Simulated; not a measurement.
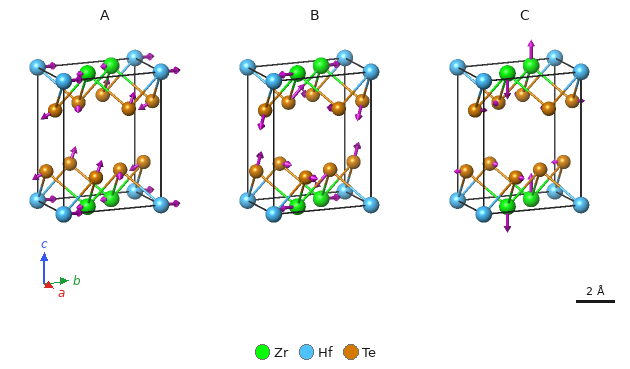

Modes of solid HfZr2Te6 (a generated structure), space group P-31m (No. 162), at the zone centre (one member of each degenerate set). The purple arrows are the displacements of the atoms (eigenvector over the root of the mass), of arbitrary overall length and sign. A ball-and-stick model of the cell of the calculation, seen slightly off an axis.

Method: DFT PBE, scalar-relativistic, plane waves, PAW.

The frequencies depend somewhat on the k-mesh and the smearing.

Question: Which are infrared-active and which Raman-active?

Answer: A is E_u, infrared-active by symmetry (78 cm⁻¹). B is E_g, Raman-active by symmetry (85 cm⁻¹). C is A₂g, silent by symmetry (neither infrared- nor Raman-active) (153 cm⁻¹). The crystal has a centre of inversion, so no mode is both. In a metal the free carriers screen the infrared response.

Limits of the set-up: without a dispersion correction the spacing of layers or molecules that only dispersion holds together is unreliable.

Cost: the PBE phonon run behind this took 39 min on 4 threads of Arm Neoverse V1, with a peak memory of 6.6 GiB. The command was `dft run input.yaml --threads 4 --pin off --max-ram 8192MiB --backend cpu --events-out ev --progress --plain --runs-dir out`. The host was shared with other jobs. The program was a development build.
